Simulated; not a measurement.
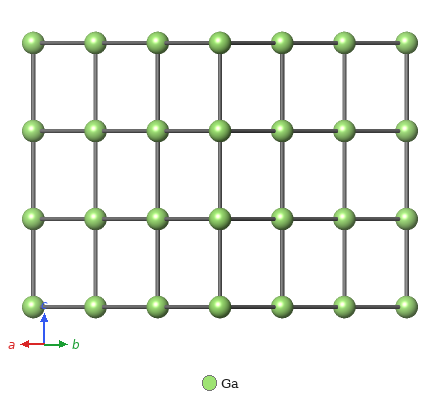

The structure, seen along [110]; the drawing may span several cells.

Structure (in its standard cell), the input geometry of an electronic-structure calculation (not necessarily at equilibrium); the starting structure was generated, so it need not be a known form of this composition:

```
Ga
1.0
     2.76241    0.00000    0.00000
     0.00000    2.76241    0.00000
     0.00000    0.00000    2.76241
Ga
1
Direct
  0.00000 0.00000 0.00000
```

**Predict the [110] zone-axis pattern (200 kV, kinematic, B = 0.3 Å²).**

The spots form a rectangular net whose two shortest vectors correspond to d = 2.76 Å and 1.95 Å, 90.0° apart. They are 0 0 1 and 1 -1 0. The pattern has symmetry 2mm. No reflection of this zone is absent.

Strongest reflections with d > 0.80 Å, one of each family (|F|² from tabulated Gaussian fits of the electron scattering factors, times a small damping for the curvature of the Ewald sphere):

| hkl | d (Å) | I (strongest = 100) |
| --- | --- | --- |
| 0 0 1 | 2.762 | 100 |
| 1 -1 0 | 1.953 | 55 |
| 1 -1 1 | 1.595 | 37 |
| 0 0 2 | 1.381 | 27 |
| 1 -1 2 | 1.128 | 17 |
| 2 -2 0 | 0.977 | 12 |

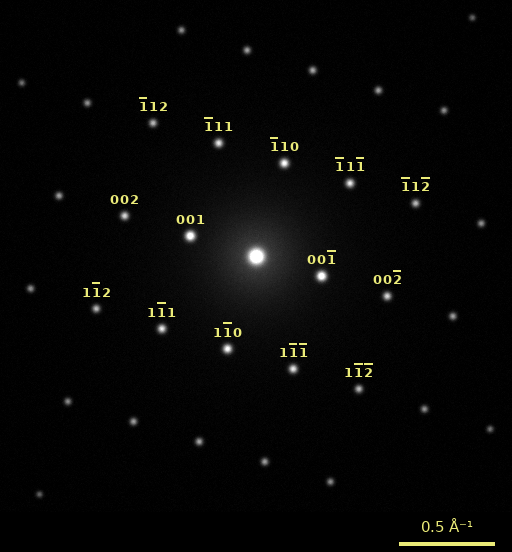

Calculated pattern, seen from the source side with [110] pointing towards the source.

The calculation behind this took 2.5 s of wall time on 2 threads of Arm Neoverse N1. Launch command: `dft run input.yaml --threads 2 --pin off --max-ram 5120MiB --backend cpu --events-out ev --progress --plain --runs-dir out`. The host was shared with other jobs. The program was a development build.
